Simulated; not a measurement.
Geometry relaxation, with input and output: AlGa3N4

- system: AlGa3N4 (P-4m2, 8 atoms in the cell)
- method: DFT PBE, scalar-relativistic, plane waves, PAW, no spin polarisation

The structure was made by a generator, so it may or may not be a known phase.

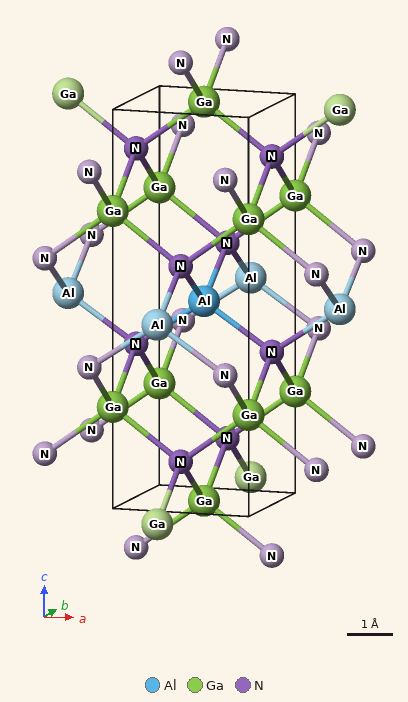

Fig. 1: The input geometry (ball-and-stick view of the cell of the calculation, seen slightly off an axis; neighbours outside the cell are drawn fainter). An atom can appear more than once, as a periodic image.

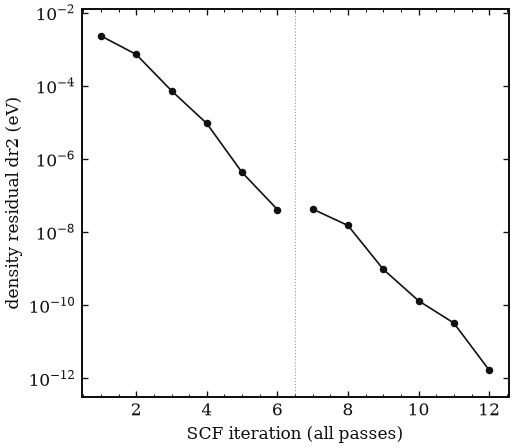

Fig. 2: Convergence of the self-consistent field: density residual dr2 against the SCF iteration. The dotted lines part the SCF passes of the relaxation: geometry steps, rejected trials and re-solves on a re-selected basis. The passes take 6 and 6 iterations.

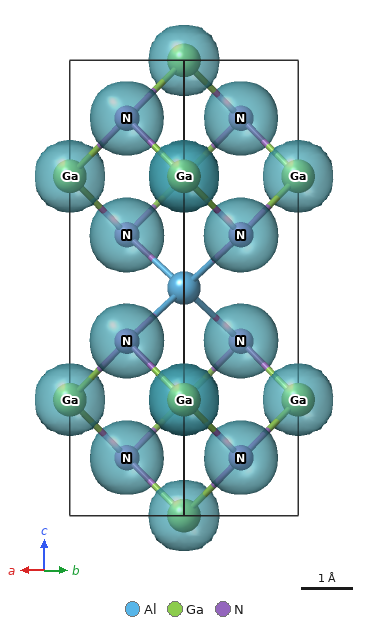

Fig. 3: Isosurface of the valence charge density (pseudo) at 1 e/Å³ (cyan), seen along [110]. Sticks mark near contacts. The outline is the cell set on symmetry axes. At this value the density breaks into separate islands; it holds about 65 % of the electrons treated as valence (semicore included). It is pinched off along the Al–N (1.91 Å) and Ga–N (1.96 Å) contacts. On the grid the lowest density along these lines, outside the cores, is 0.55 e/Å³ (Al–N, 1.91 Å) and 0.7 e/Å³ (Ga–N, 1.96 Å). In a PAW calculation such maps are meaningful between the atoms, not at the nuclei.

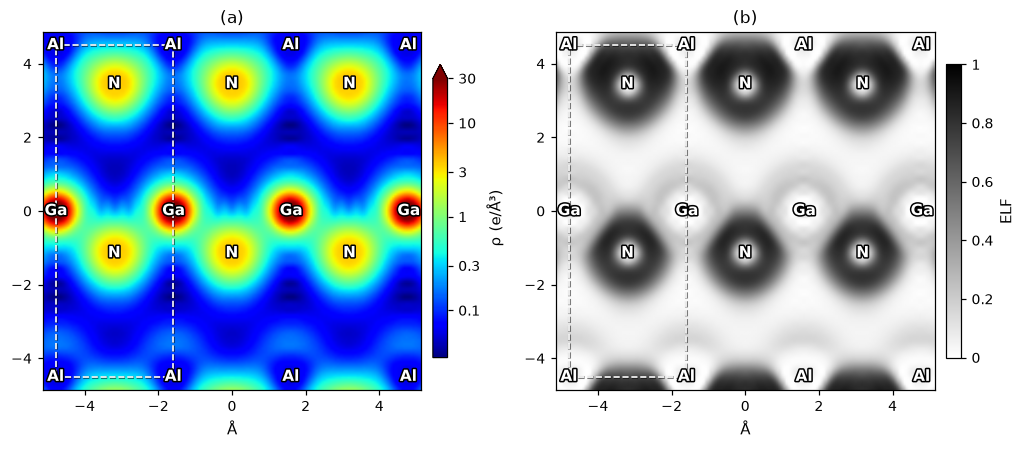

Fig. 4: (a) valence pseudo-density; (b) electron localisation function on the (010) plane of the conventional cell. The section cuts through Al, Ga and N sites. Ga–N (1.96 Å): the density is about 0.72 e/Å³ at the midpoint; the ELF is about 0.45 at the midpoint. Away from the nuclei the density in this plane falls to 0.03 e/Å³ at its lowest.

The input and output of the run follow.

Input:
```yaml
crystal:
  lattice:
    - [3.1929258799, 0.0, 0.0]
    - [0.0, 3.1929258799, 0.0]
    - [0.0, 0.0, 9.0066911753]
  atoms:
    - { symbol: Al, position: [0.5, 0.5, 0.5] }
    - { symbol: Ga, position: [0.0, 0.0, 0.7454523655] }
    - { symbol: Ga, position: [0.0, 0.0, 0.2545476345] }
    - { symbol: Ga, position: [0.5, 0.5, 0.0] }
    - { symbol: "N", position: [0.5, 0.0, 0.6169846196] }
    - { symbol: "N", position: [0.0, 0.5, 0.3830153804] }
    - { symbol: "N", position: [0.5, 0.0, 0.1271291114] }
    - { symbol: "N", position: [0.0, 0.5, 0.8728708886] }
basis:
  ecutwfc: 420
kpoints:
  mp_grid: { grid: [8, 8, 4] }
hamiltonian:
  xc: pbe
scf:
  occupations: { method: gaussian, width: 0.02 }
output:
  forces: true
  stress: true
  eigenvalues: true
  write_density: true
  write_potential: true
  elf: true
  volumetric_format: npy
relax:
  adjacent_minimum: "off"
  f_tol: 0.01
  max_steps: 80
  cell: { stress_tol: 0.05 }
```

Launched with:
```bash
dft run input.yaml --threads 1 --pin off --max-ram 2560MiB --backend cpu --events-out ev --progress --plain --runs-dir out
```

What the program printed:
```
Engine: dft, x86_64-unknown-linux-gnu
Pseudopotentials: kind: paw
Pseudopotential: Al, paw, valence charge 3, recommended cutoff 420 eV (normal), Al.paw
Pseudopotential: Ga, paw, valence charge 13, recommended cutoff 420 eV (normal), Ga.paw
Pseudopotential: N, paw, valence charge 5, recommended cutoff 420 eV (normal), N.paw
Functional definition: PBE
  parameter kappa = 0.804
  parameter beta = 0.06672455060314922
  exchange = pbe_x(kappa = kappa, mu = beta*pi^2/3)
  correlation = pbe_c(beta = beta)
Crystal: 8 atoms, lattice volume = 91.821 Å³
Basis set: ecut = 420 eV, 1815 PW (Γ), exchange–correlation on 48×48×128 points (8 copies of the dense FFT grid, shifted against one another)
Bands: 39, of which v1, the nominal top of the filled ones, is band 31 counted from 1 (30 counted from 0)
Symmetry: 8 space group operations
Space group: P-4m2 (ITA 115), of the structure as read, at distance tolerance 4.5e-5 Å
k-points: 45 of 256 (time reversal used)
Non-local potential: Al, projectors of the file, l = 0: 2, l = 1: 2, l = 2: 1
Non-local potential: Ga, projectors of the file, l = 0: 2, l = 1: 2, l = 2: 3, l = 3: 1
Non-local potential: N, projectors of the file, l = 0: 2, l = 1: 2, l = 2: 1
PAW form: soft (Blöchl's): semilocal exchange-correlation on the pseudo side does not see the compensation charge
PAW one-centre angular grid: Al, 110 points (default); XC on 64 Gauss nodes
PAW one-centre angular grid: Ga, 590 points (default); XC on 64 Gauss nodes
PAW one-centre angular grid: N, 110 points (default); XC on 64 Gauss nodes
Initial density: superposition of atomic densities (neutral atoms: chi_scale 0, normalization atom), corrected by the library's trained network
Initial wavefunctions: pseudopotential atomic-orbital guess
Functional: x = pbe(κ = 0.804, μ = 0.2195149727645171), c = pbe(β = 0.06672455060314922)
SCF iter   1: F=—  HF=-13427.916049 eV  |F-HF|=—  |Δ(HF+E_count)|=         —  Δρ=1.00e-3  dr2=2.30e-3  ethr=1.77e-3  ⟨swp⟩=6.7  Hψ=6920  notcnv=0  defer=3
preconditioner: auto → Resta (q_TF=auto, 2.555 Å⁻¹)  ε∞=4.6  [insulator: Δε(μ)=2.047 eV  Ē_g=15.998 eV  σ=0.020 eV  W_gap=1.00  n_scr=26 (ndim 8)  ℏωp=30.5 eV  f_vac=0.000  D(μ)=0.00/eV (n_scr^D=0)  ε∞_Penn≈4.6]
SCF iter   2: F=—  HF=-13427.916619 eV  |F-HF|=—  |Δ(HF+E_count)|=   5.70e-4  Δρ=5.73e-4  dr2=7.18e-4  ethr=3.72e-6  ⟨swp⟩=2.0  Hψ=3345  notcnv=0  defer=43
SCF iter   3: F=—  HF=-13427.916707 eV  |F-HF|=—  |Δ(HF+E_count)|=   8.87e-5  Δρ=2.63e-4  dr2=7.31e-5  ethr=1.16e-6  ⟨swp⟩=2.0  Hψ=2811  notcnv=0  defer=43
SCF iter   4: F=—  HF=-13427.916729 eV  |F-HF|=—  |Δ(HF+E_count)|=   2.17e-5  Δρ=9.07e-5  dr2=9.28e-6  ethr=1.18e-7  ⟨swp⟩=2.0  Hψ=2946  notcnv=0  defer=43
SCF iter   5: F=—  HF=-13427.916728 eV  |F-HF|=—  |Δ(HF+E_count)|=   9.08e-7  Δρ=2.78e-5  dr2=4.26e-7  ethr=1.50e-8  ⟨swp⟩=2.3  Hψ=2356  notcnv=0  defer=43
SCF iter   6: F=-13427.916729 eV  HF=-13427.916729 eV  |F-HF|=1.56e-8  |Δ(HF+E_count)|=   4.64e-7  Δρ=7.01e-6  dr2=4.13e-8  ethr=1.61e-10  ⟨swp⟩=11.9  Hψ=11494  notcnv=0
SCF 1 converged in 6 iterations: F = -13427.916729 eV  dr2 = 4.13e-8
  greatest PAW one-centre occupation: 0.995 electrons in one spin orbital (limit 2), on the Ga atom at site 1 (counted from 0), in its partial waves of l = 2
relax step   1: F+E_penalty+E_count = -13427.91672871 eV  Δ(F+E_penalty+E_count) = +0.000e0 eV  max|allowed force component| = 3.768e-3 eV/Å  Δτ_max = 0.0000 Å  P = +0.012 GPa  Ω = 91.821 Å³  (6 SCF iters, dr2 threshold 1.00e-7 eV, accepted)
Initial density: handed on by an earlier stage of this run
Initial wavefunctions: pseudopotential atomic-orbital guess (no wavefunctions were taken with the density)
iter 1 solved again at ethr=3.48e-8 eV; its pass at ethr=3.10e-3 eV (dr2=2.16e-5 eV) is discarded
SCF iter   1: F=—  HF=-13427.916667 eV  |F-HF|=—  |Δ(HF+E_count)|=         —  Δρ=7.32e-6  dr2=4.24e-8  ethr=3.48e-8  ⟨swp⟩=3.0  Hψ=12083  notcnv=0
preconditioner: auto → Resta (q_TF=auto, 2.555 Å⁻¹)  ε∞=4.6  [insulator: Δε(μ)=2.047 eV  Ē_g=15.999 eV  σ=0.020 eV  W_gap=1.00  n_scr=26 (ndim 8)  ℏωp=30.5 eV  f_vac=0.000  D(μ)=0.00/eV (n_scr^D=0)  ε∞_Penn≈4.6]
SCF iter   2: F=—  HF=-13427.916729 eV  |F-HF|=—  |Δ(HF+E_count)|=   6.13e-5  Δρ=4.23e-6  dr2=1.51e-8  ethr=6.85e-11  ⟨swp⟩=2.0  Hψ=3150  notcnv=0
SCF iter   3: F=—  HF=-13427.916729 eV  |F-HF|=—  |Δ(HF+E_count)|=   1.23e-8  Δρ=1.27e-6  dr2=9.58e-10  ethr=2.44e-11  ⟨swp⟩=2.8  Hψ=3219  notcnv=0
SCF iter   4: F=—  HF=-13427.916729 eV  |F-HF|=—  |Δ(HF+E_count)|=  7.28e-12  Δρ=5.22e-7  dr2=1.32e-10  ethr=1.54e-12  ⟨swp⟩=2.0  Hψ=3076  notcnv=0
iter 5 did not close the SCF: its close was put off for the readings that it lacked (scf_convergence_deferred on its scf_iter line)
SCF iter   5: F=-13427.916729 eV  HF=-13427.916729 eV  |F-HF|=3.09e-11  |Δ(HF+E_count)|=  8.91e-11  Δρ=2.49e-7  dr2=3.25e-11  ethr=1.00e-12  ⟨swp⟩=2.8  Hψ=2457  notcnv=0
SCF iter   6: F=-13427.916729 eV  HF=-13427.916729 eV  |F-HF|=7.28e-12  |Δ(HF+E_count)|=  3.46e-11  Δρ=4.25e-8  dr2=1.68e-12  ethr=1.00e-12  ⟨swp⟩=4.1  Hψ=7309  notcnv=0
SCF 2 converged in 6 iterations: F = -13427.916729 eV  dr2 = 1.68e-12
relax step   2: F+E_penalty+E_count = -13427.91672872 eV  Δ(F+E_penalty+E_count) = -1.412e-8 eV  max|allowed force component| = 3.731e-3 eV/Å  Δτ_max = 0.0000 Å  P = +0.012 GPa  Ω = 91.821 Å³  stress off target by 2.85e-2 GPa  SCF on the basis re-selected at this cell (its energy is not comparable with the rows above)  (6 SCF iters)
basis re-selected at this cell: Δ(F+E_penalty+E_count) = -1.412e-8 eV, ΔP = +0.000 GPa vs the last step (what re-selecting the basis moved, of the pressure what is left beyond the Pulay correction that the steps carried, after the strain that the cell walked since its last selection, with what the two solves' SCF thresholds leave and, on support functions, any second-order correction that the steps lacked; it is no measure of the basis error at this ecutwfc). This SCF's stress stands 2.85e-2 GPa from its target on what of the cell is left free (relax.cell.stress_tol is 5.00e-2 GPa) and its largest allowed force component is 3.73e-3 eV/Å (relax.f_tol is 1.00e-2 eV/Å): within both
SCF converged after 6 iterations
Free energy (F): -13427.916729 eV
Harris-Foulkes:  -13427.916729 eV  (|F-HF|=7.28e-12)
Internal energy: -13427.916729 eV  (E = F + TS)
E sigma→0 (E₀):  -13427.916729 eV
Fermi energy:    9.727668 eV
--- Per-component energies (eV) ---
  E_band       = -33.550016
  E_kinetic    = 896.446833
  E_local      = -6936.787729  (includes V_loc(G=0)·N_el)
  E_nonlocal   = 1477.972176
  E_hartree    = 3186.293842
  E_xc         = -486.779212
  E_vxc        = -508.454588  (∫ρ·V_xc dr)
  E_paw        = -6955.944314  (= ΣΔE_a)
  E_vpaw       = -1335.314710  (= ΣTr[D̂ρ^β])
  E_aug_tail   = 0.000329  (compensation charges beyond the density's cutoff)
  E_ewald      = -4609.118654
  E_smearing   = -0.000000  (= −TS)
  E_closure    = 0.000000  (closes the sum)
  Σ components = -13427.916729   (vs F -13427.916729, Δ=0.00e0)
--- Forces (eV/Å), atoms counted from 1 ---
  atom   1  Al    -0.00000000     0.00000000     0.00000000
  atom   2  Ga    -0.00000000     0.00000000     0.00373099
  atom   3  Ga    -0.00000000     0.00000000    -0.00373099
  atom   4  Ga    -0.00000000     0.00000000     0.00000000
  atom   5  N      0.00000000     0.00000000    -0.00116156
  atom   6  N      0.00000000     0.00000000     0.00116156
  atom   7  N      0.00000000     0.00000000     0.00010841
  atom   8  N      0.00000000     0.00000000    -0.00010841
  max |Σ_I F_I| component: 3.25e-18 eV/Å
--- Stress (GPa, compression-positive) ---
        0.004123       0.000000      -0.000000
        0.000000       0.004123       0.000000
       -0.000000       0.000000       0.028509
  P = ⅓ Tr σ = 0.0123 GPa (0.123 kbar)
--- Band table (eV; the first three rows and the last of 45) ---
  k-point 0: bands = ["-6.8428", "-6.1776", "-6.1547", "-5.5330", "-4.5893", "-4.5893", "-4.5197", "-4.5195", "-4.5077", "-4.5077", "-4.3911", "-4.3911", "-4.3784", "-4.3472", "-4.3302", "-4.3161", "-4.2761", "-4.1316", "-2.8809", "2.9304", "5.0215", "5.7270", "6.2263", "6.2263", "7.1893", "7.1893", "7.4722", "7.4722", "8.6087", "8.7043", "8.7043", "10.7509", "12.1019", "13.5019", "13.5641", "15.5477", "16.1876", "16.9250", "19.2266"]
  k-point 1: bands = ["-6.7863", "-6.3825", "-6.0267", "-5.5277", "-4.5902", "-4.5902", "-4.5446", "-4.5192", "-4.5059", "-4.5059", "-4.4252", "-4.3920", "-4.3920", "-4.3565", "-4.3302", "-4.3162", "-4.2761", "-3.9145", "-3.0264", "3.1184", "4.4978", "6.2968", "6.2968", "6.3089", "6.8855", "6.8855", "7.8047", "7.8047", "8.1625", "8.6028", "8.6028", "11.2232", "12.2609", "13.0962", "13.3103", "15.6089", "16.1442", "17.3376", "19.0020"]
  k-point 2: bands = ["-6.6677", "-6.5646", "-5.9832", "-5.5226", "-4.5911", "-4.5911", "-4.5694", "-4.5187", "-4.5042", "-4.5042", "-4.4430", "-4.3928", "-4.3928", "-4.3571", "-4.3302", "-4.3162", "-4.2761", "-3.6486", "-3.2584", "3.4327", "4.0170", "6.4366", "6.4366", "6.6299", "6.6299", "6.9462", "7.5464", "8.0970", "8.0970", "8.4239", "8.4239", "11.8948", "12.3873", "12.7686", "12.7865", "15.6943", "16.0625", "18.1727", "18.2194"]
  k-point 44: bands = ["-5.9462", "-5.9462", "-5.4593", "-5.4593", "-4.5288", "-4.5201", "-4.5025", "-4.4195", "-4.4195", "-4.3591", "-4.3547", "-4.3441", "-4.3266", "-4.2912", "-4.2793", "-3.0240", "-3.0240", "-2.4875", "-2.4875", "2.8189", "3.0301", "3.0842", "3.8305", "5.5049", "5.6785", "5.6785", "5.7712", "5.8467", "5.8746", "5.8872", "5.8872", "13.0792", "13.0792", "13.3976", "13.3976", "15.7952", "16.0725", "16.1102", "18.1328"]
--- Relaxed structure (1 steps of the walk, 1 accepted, 1 SCFs on fresh bases) ---
  F+E_penalty+E_count = -13427.91672872 eV   max|allowed force component| = 3.731e-3 eV/Å   (the final SCF, on the basis selected at the relaxed cell)
  cell:  # Å, volume = 91.8212 Å³
    - [3.1929258799, 0.0, 0.0]
    - [0.0, 3.1929258799, 0.0]
    - [0.0, 0.0, 9.0066911753]
  atoms:
    - { symbol: Al, position: [0.5, 0.5, 0.5] }
    - { symbol: Ga, position: [0.0, 0.0, 0.7454523655] }
    - { symbol: Ga, position: [0.0, 0.0, 0.2545476345] }
    - { symbol: Ga, position: [0.5, 0.5, 0.0] }
    - { symbol: N, position: [0.5, 0.0, 0.6169846196] }
    - { symbol: N, position: [0.0, 0.5, 0.3830153804] }
    - { symbol: N, position: [0.5, 0.0, 0.1271291114] }
    - { symbol: N, position: [0.0, 0.5, 0.8728708886] }
```

Trajectory as extended XYZ (Å, eV, eV/Å), 2 frames, from step=1 to step=2:
```
8
Lattice="3.1929 0.0000 0.0000 0.0000 3.1929 0.0000 0.0000 0.0000 9.0067" Properties=species:S:1:pos:R:3:forces:R:3 step=1 energy=-13427.91673 pressure_GPa=0.01
Al    1.5965    1.5965    4.5033    0.0000   0.0000   0.0000
Ga    0.0000    0.0000    6.7141    0.0000   0.0000   0.0038
Ga    0.0000    0.0000    2.2926    0.0000   0.0000  -0.0038
Ga    1.5965    1.5965    0.0000    0.0000   0.0000   0.0000
N     1.5965    0.0000    5.5570    0.0000   0.0000  -0.0013
N     0.0000    1.5965    3.4497    0.0000   0.0000   0.0013
N     1.5965    0.0000    1.1450    0.0000   0.0000   0.0001
N     0.0000    1.5965    7.8617    0.0000   0.0000  -0.0001
8
Lattice="3.1929 0.0000 0.0000 0.0000 3.1929 0.0000 0.0000 0.0000 9.0067" Properties=species:S:1:pos:R:3:forces:R:3 step=2 energy=-13427.91673 pressure_GPa=0.01
Al    1.5965    1.5965    4.5033    0.0000   0.0000   0.0000
Ga    0.0000    0.0000    6.7141    0.0000   0.0000   0.0037
Ga    0.0000    0.0000    2.2926    0.0000   0.0000  -0.0037
Ga    1.5965    1.5965    0.0000    0.0000   0.0000   0.0000
N     1.5965    0.0000    5.5570    0.0000   0.0000  -0.0012
N     0.0000    1.5965    3.4497    0.0000   0.0000   0.0012
N     1.5965    0.0000    1.1450    0.0000   0.0000   0.0001
N     0.0000    1.5965    7.8617    0.0000   0.0000  -0.0001
```

Results in brief:

| quantity | value |
| --- | --- |
| outcome | converged |
| space group (tolerance 0.01 Å) | P-4m2 (115) |
| electrons treated | 62 |
| free energy | −13427.9167 eV |
| Fermi energy | 9.728 eV |
| gap on the k-point mesh | 2.05 eV |
| pressure | 0.01 GPa |
| final volume | 91.82 Å³ |
| largest force (length of the vector) at the end | 0.004 eV/Å |
| final cell | a = 3.193 Å, b = 3.193 Å, c = 9.007 Å, α = 90.00°, β = 90.00°, γ = 90.00° |
| hardware | 1 thread of Intel Xeon @ 2.50GHz (Skylake/Cascade Lake), 12 GiB of memory available, shared host |
| wall time | 41 s |
| peak memory | 0.48 GiB |
